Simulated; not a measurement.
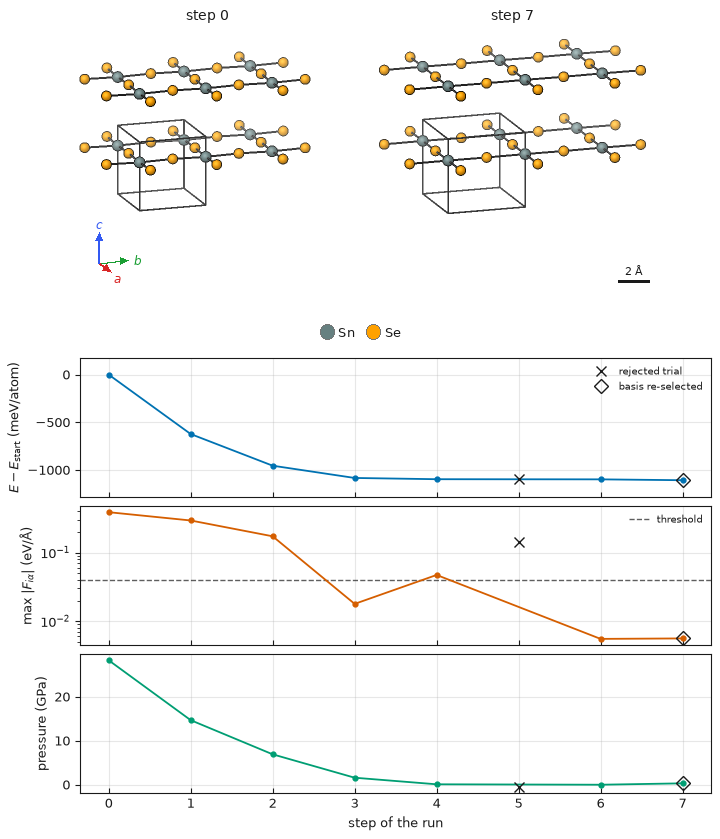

First and last geometry of a relaxation of solid SnSe2 (a generated structure, set up in P4mm) (coarse preliminary run), with the history of the run. The picture is a ball-and-stick view of the cell of the calculation, repeated 1 × 2 × 2 with one cell outlined, seen slightly off an axis.

The calculation used an electronic-structure code, DFT PBE, scalar-relativistic, plane waves, PAW. Settings: plane-wave cutoff 420 eV; k-point mesh 4 × 4 × 4; occupations gaussian; smearing width 0.1 eV; no spin polarisation; cell and atoms relaxed; force threshold 0.04 eV/Å; at most 70 steps.

Read the history and describe the run.

It converged. The largest move relative to the cell is that of the Sn atom, 0.041 Å along +c. Largest moves by element: Sn 0.041 Å, Se 0.020 Å. Cell: a = b 4.558 → 5.303 Å (+16.3 %), c 4.632 → 5.019 Å (+8.4 %). Volume +46.6 %. Among the contacts that change: Se–Se 3.223 → 3.750 Å, Se–Sn 2.280 → 2.651 Å. The space group, which depends on the tolerance, stays P4mm (No. 99). After 5 accepted moves (7 points after the start) the energy has fallen by 1107 meV per atom. Largest force component: 0.39 eV/Å at the start, 0.0056 eV/Å at the end. The pressure goes from 28.28 to 0.31 GPa. The line search rejected the trial step at point 5 of the run, counted from 0. The SCF was repeated once at an unchanged geometry on a basis and grid sized afresh for the cell, which shifted the energy by 9.1 meV per atom at most.

Limits of the set-up: without a dispersion correction the spacing of layers or molecules that only dispersion holds together is unreliable.

Timing: a run of the PBE cell relaxation behind this (3 atoms in its input) took 41 s of wall time on one thread of Arm Neoverse V2, with a peak memory of 0.37 GiB. The command was `dft run input.yaml --threads 1 --pin off --max-ram 2560MiB --backend cpu --events-out ev --progress --plain --runs-dir out`. The host was shared, so the time is rough. The program was a development build.
